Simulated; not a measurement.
Mo (P6_3/mmc, No. 194): the geometry relaxed with DFT PBEsol, scalar-relativistic, plane waves, PAW; the starting structure was generated, so it need not be a known form of this composition.

```xyz
4
Lattice="2.7432 0.0000 0.0000 -1.3716 2.3757 0.0000 0.0000 0.0000 9.5618" Properties=species:S:1:pos:R:3 pbc="T T T"
Mo    0.0000    0.0000    0.0000
Mo    0.0000    1.5838    2.3904
Mo    0.0000    0.0000    4.7809
Mo    1.3716    0.7919    7.1713
```

Q: What will a HAADF-like image along [210] show? Simulated incoherent Z contrast: every atom adds Z^1.7 spread by a probe of 0.81 Å full width; channelling and multiple scattering are left out. The probe carries 25 % of its weight in a tail 2.5 times as wide. Shot noise and a slight drift were added.

A: The columns repeat on a rectangular net of 1.37 × 2.39 Å (plane group p2mm). All columns are alike (Mo). The shortest distance between visible columns is 1.37 Å in projection. Along the beam the structure repeats every 4.75 Å (by the cell; the image doesn't show it).

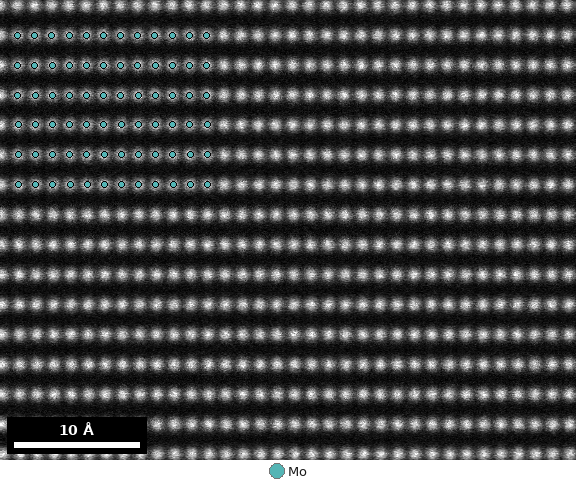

The simulated image, with the columns of the model marked in one corner.

A run of the PBEsol cell relaxation behind this (4 atoms in its input) took 52 s of wall time on one thread of AMD EPYC 7R13 (Zen 3). The command was `dft run input.yaml --threads 1 --pin off --max-ram 2560MiB --backend cpu --events-out ev --progress --plain --runs-dir out`. The host was shared with other jobs. The program was a development build.
